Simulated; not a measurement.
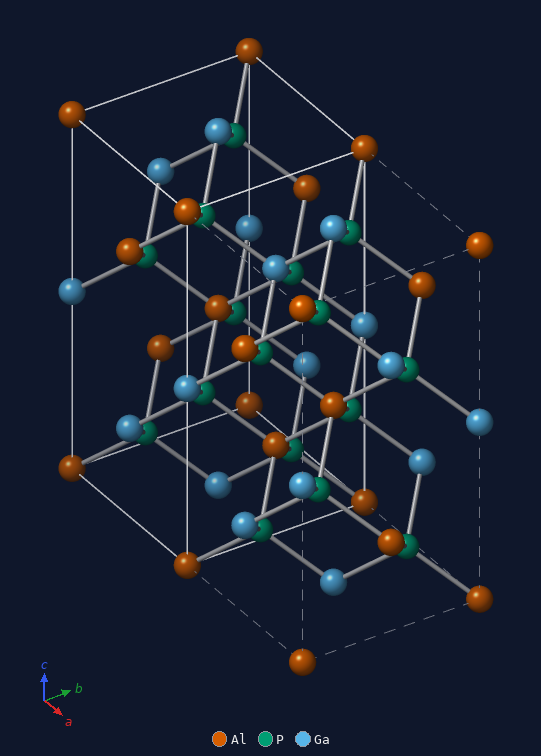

Shown here is a ball-and-stick view of the crystal, taken from a general direction. Shown are 2×1×1 repeats of the conventional unit cell, one of them outlined in solid lines.

AlGaP2, space group I-42d (No. 122), a = 5.47 Å, b = 5.47 Å, c = 10.93 Å, α = 90.00°, β = 90.00°, γ = 90.00°.

The calculation: difference of finished runs, DFT, PBE, plane waves, PAW, with cutoff 420 eV.

Question: Metal or not?

Answer: A semiconductor at this level, with a gap of 1.62 eV.

Origin of the cell: a structure type filled with these elements by a generator (whether the compound takes this form wasn't checked). Earlier steps of the study, as a rule a relaxation of our own, may have changed the cell and positions, so they can lie some per cent off the listed ones. It was the input of a calculation with the program.
